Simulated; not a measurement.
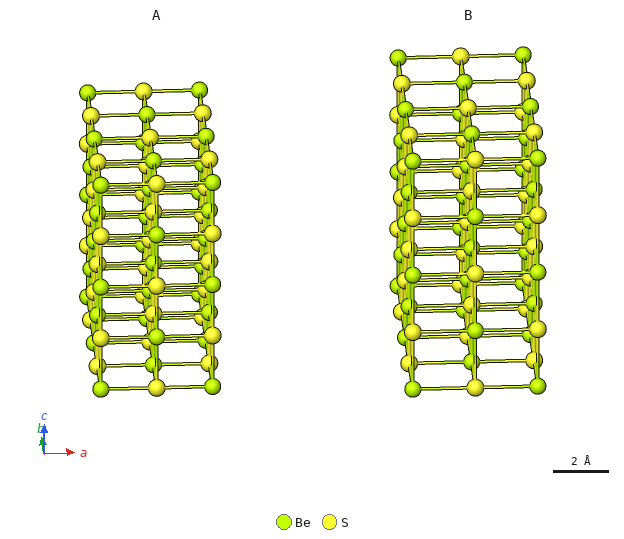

Two geometries of crystalline BeS (built on the rocksalt type), drawn at one scale. One is the start of a relaxation, the other its converged end. A ball-and-stick model of the conventional cell (4 times the calculation's cell), repeated 1 × 2 × 2 with one cell outlined, seen from a free direction. Lengths and directions refer to the drawn axes.

The calculation used DFT, PBEsol, plane waves, PAW. (plane-wave cutoff 420 eV; k-point mesh 8 × 8 × 8; occupations fermi dirac; smearing width 0.03 eV; no spin polarisation; cell and atoms relaxed; force threshold 0.01 eV/Å; at most 120 steps)

Q: Which one is relaxed?

A: Structure B is the relaxed one. After 5 accepted moves (7 points after the start) the energy has fallen by 1.169 eV per cell of the calculation. All forces vanish by symmetry, so only the cell relaxes. Pressure: 71.06 GPa at the start and 0.01 GPa at the end. The SCF was repeated twice at an unchanged geometry on a basis and grid sized afresh for the cell, which shifted the energy by 4.5 meV per cell of the calculation at most. The atoms keep their places relative to the cell (all moves are under 0.005 Å). The volume changes by +39.6 %, with a = b = c 4.107 → 4.590 Å (+11.8 %). Among the contacts that change: S–S 2.904 → 3.246 Å, Be–S 2.053 → 2.295 Å. The space group stays Fm-3m (No. 225). Cost: 2 s on 2 threads of Intel(R) Xeon(R) 6975P-C (Granite Rapids) (shared host), peak memory 0.34 GiB.
